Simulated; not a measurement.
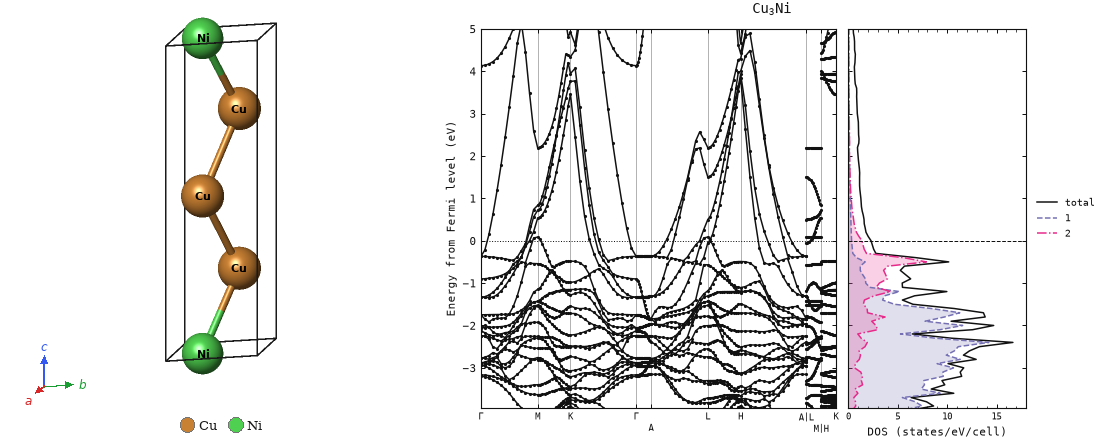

Band structure and density of states, beside the structure. Energies are counted from the Fermi level. The partial curves are projected on Löwdin-orthogonalised atomic shells; they sum to less than the total at higher energies, where shells without a projector contribute.

Calculation on Cu3Ni, space group P-6m2 (No. 187), 4 atoms in the cell; a = 2.53 Å, b = 2.53 Å, c = 8.38 Å, α = 90.00°, β = 90.00°, γ = 120.00°.

Computed with an electronic-structure code: DFT PBE, scalar-relativistic, plane waves, PAW, no spin polarisation, 24×24×6 k mesh.

Assign each number in the legend. The candidates: Cu 3d, Ni 3d.

Answer. 1 is Cu 3d; 2 is Ni 3d.

Metal, semiconductor or insulator?

Answer. A metal: bands cross the Fermi level along this path.

The run has no spin polarisation, so a magnetic state may lie lower. The structure is an invented one, so it need not be a known or stable phase.

Run time: the PBE single point behind this (4 atoms in its input) took 74 s of wall time on one thread of AMD EPYC 9R45 (Zen 5), with a peak memory of 0.86 GiB. The host was shared, and the program was a development build.
